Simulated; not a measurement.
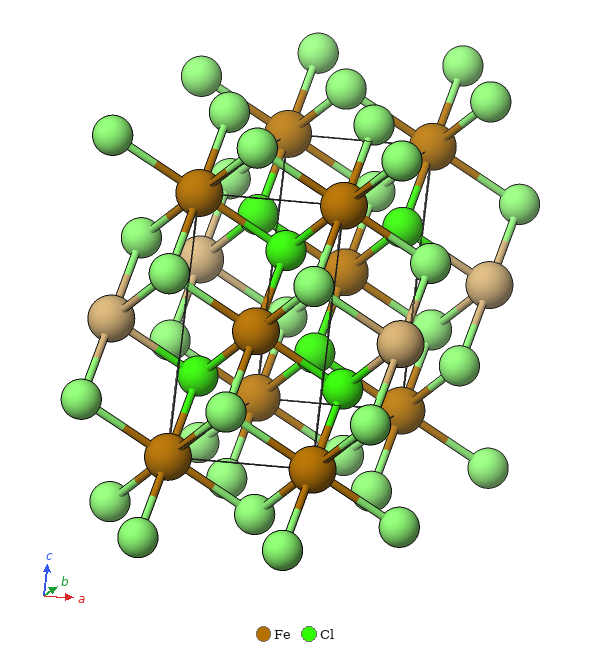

Ball-and-stick representation of a periodic structure, projected slightly off an axis. Thin lines show the cell (the run's own, in a reduced setting), with boundary atoms drawn in all their periodic places. Bonded atoms from the next cells complete the picture, in fainter colours.

```yaml
crystal:
  lattice:
    - [-1.81213, 3.13871, 0.00000]
    - [1.81213, 1.04624, 5.72580]
    - [5.43640, 3.13871, 0.00000]
  atoms:
    - { symbol: Fe, position: [0.00000, 0.00000, 0.00000] }
    - { symbol: Fe, position: [0.50000, 0.00000, 0.50000] }
    - { symbol: Cl, position: [0.50000, 0.75000, 0.25000] }
    - { symbol: Cl, position: [0.00000, 0.75000, 0.75000] }
    - { symbol: Cl, position: [0.50000, 0.25000, 0.75000] }
    - { symbol: Cl, position: [0.00000, 0.25000, 0.25000] }
```

Electronic-structure method: unnamed code, DFT, PAW plane waves, r2SCAN. Parameters: plane-wave cutoff 500 eV, k-points about 0.36 Å⁻¹ apart, Fermi-Dirac smearing of 0.1 eV, collinear spins. The state is ferromagnetic.

Question: Predict the Bader charges.

Answer: Fe +1.33 e; Cl -0.66 e.

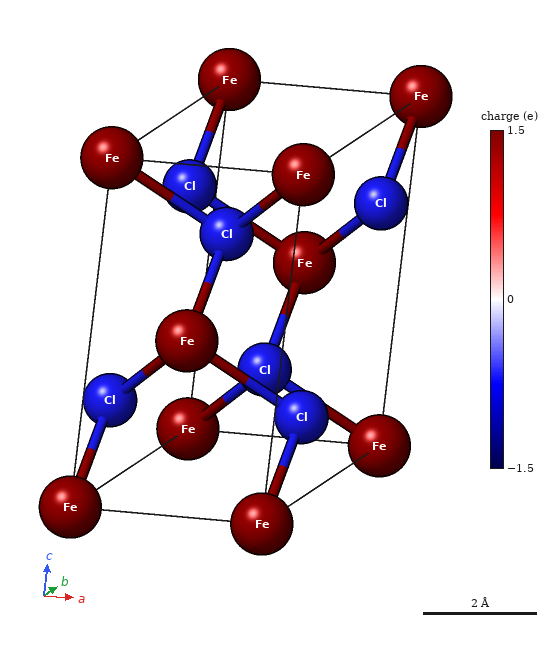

The atoms coloured by those charges.

The structure is a generated cell, made by putting these elements into a known structure type (the compound may or may not exist in this form); no relaxation was done. It was run through an electronic-structure code as a DFT input.

At this level of theory the cell isn't at rest (force components up to 0.7 eV/Å), so its distances can differ from those at equilibrium, the more so the softer the solid, and its magnetic state may change on relaxation.

The run behind this (6 atoms in its input) needed 4.8 min on one thread (processor not recorded). The program was a development build.
